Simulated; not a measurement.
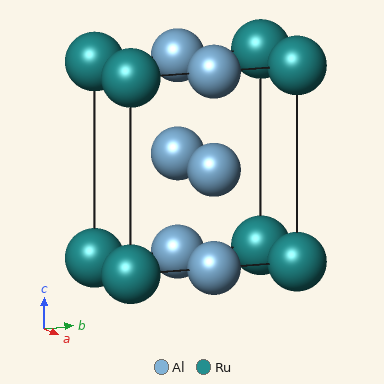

A spheres-only rendering, viewed slightly off an axis. The lines enclose the simulation cell; boundary atoms appear with their images.

```xyz
3
Lattice="2.5355 0.0000 0.0000 0.0000 4.7515 0.0000 0.0000 0.0000 5.2895" Properties=species:S:1:pos:R:3 pbc="T T T"
Al    0.0000    2.3757    2.6447
Al    0.0000    2.3757    0.0000
Ru    0.0000    0.0000    0.0000
```

All computed values are from DFT PBE, scalar-relativistic, plane waves, PAW. Settings: a cutoff energy of 420 eV, k-mesh 18×10×10, Gaussian smearing of 0.1 eV, no spin polarisation.

Q: State the Bader charges by element.

A: Al +0.22 to +0.80 e; Ru -1.01 e.

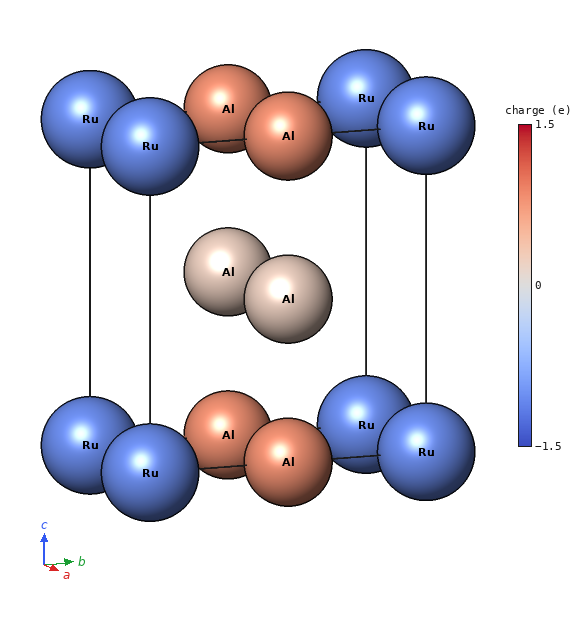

The atoms coloured by those charges.

The starting point was a random cell made by a generator, so it need not be a real form of the compound. Earlier steps of the study may have refined or changed the cell and positions. It was run through an electronic-structure code as a DFT input.

Run time: the PBE single point behind this (3 atoms in its input) took 83 s (wall time) on one thread of Intel Xeon Platinum 8259CL (Skylake/Cascade Lake), with a peak memory of 0.73 GiB. The host was shared with other jobs. The program was a development build.
